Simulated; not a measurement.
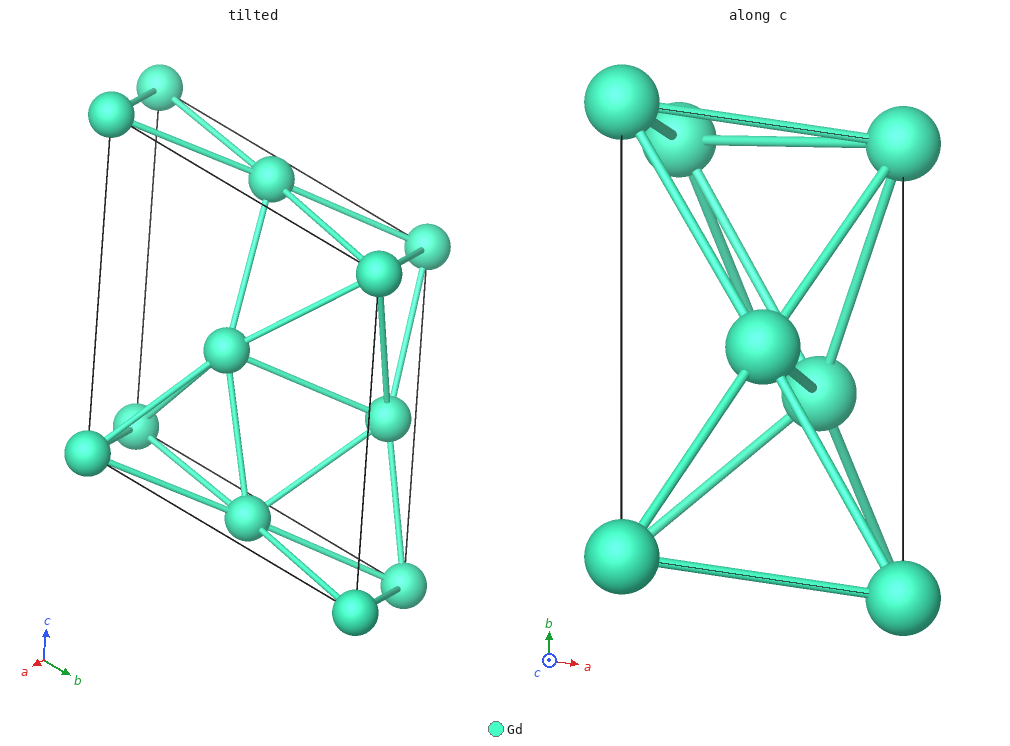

The figure gives a ball-and-stick picture of the atoms, viewed slightly off an axis and along the c axis. The edges of the unit cell are marked. Cell: a = 3.70 Å, b = 6.43 Å, c = 6.96 Å, α = 117.23°, β = 105.14°, γ = 90.34°.

The model is a known structure type with the cell strained and the atoms shaken on purpose; its atoms and cell weren't optimised. The program was used for an electronic-structure calculation on it.

Q: Describe the arrangement of the atoms.

A: The element is gadolinium. No point symmetry survives, so the space group is P1. It is a distorted form of a primitive hexagonal structure, space group P6_3/mmc (No. 194) within 0.60 Å: hexagonal close-packed (Mg type). The cell holds four atoms.

Theory: DFT, PAW plane waves, PBE+U. Numerical settings: a kinetic-energy cutoff of 420 eV, k-points about 0.37 Å⁻¹ apart, Fermi-Dirac smearing of 0.1 eV, U = 3.29 eV and J = 0.91 eV on Gd f, collinear spins.

Q: Which atoms carry magnetic moments in this run, and how do they order?

A: The state reached is ferromagnetic. Sizes: Gd 7.4 μB; net moment 31.1 μB in the run's cell of 4 atoms.

Q: How large a gap does the method give, if there is one?

A: A metal: bands cross the Fermi level.

Q: Is this an equilibrium geometry for the method given?

A: No. The largest force is 0.46 eV/Å, on Gd. The pressure is -1.3 GPa, so the cell would contract. The stress isn't hydrostatic: its largest component is 2.4 GPa in size.

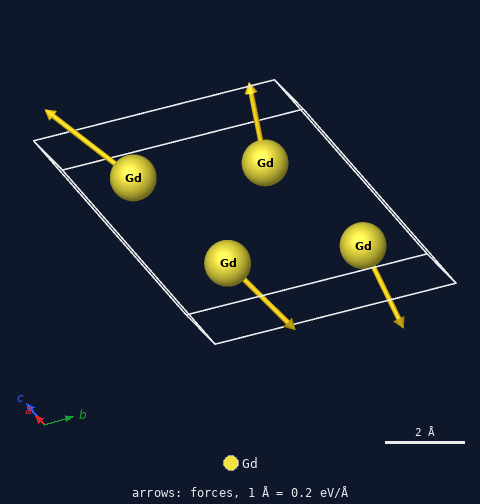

The forces as arrows. The run's cell of 4 atoms is drawn in a reduced setting, so axes and origin can differ from the first picture.

The run behind this (4 atoms in its input) took 94 s of wall time on one thread (processor not recorded). The program was a development build.
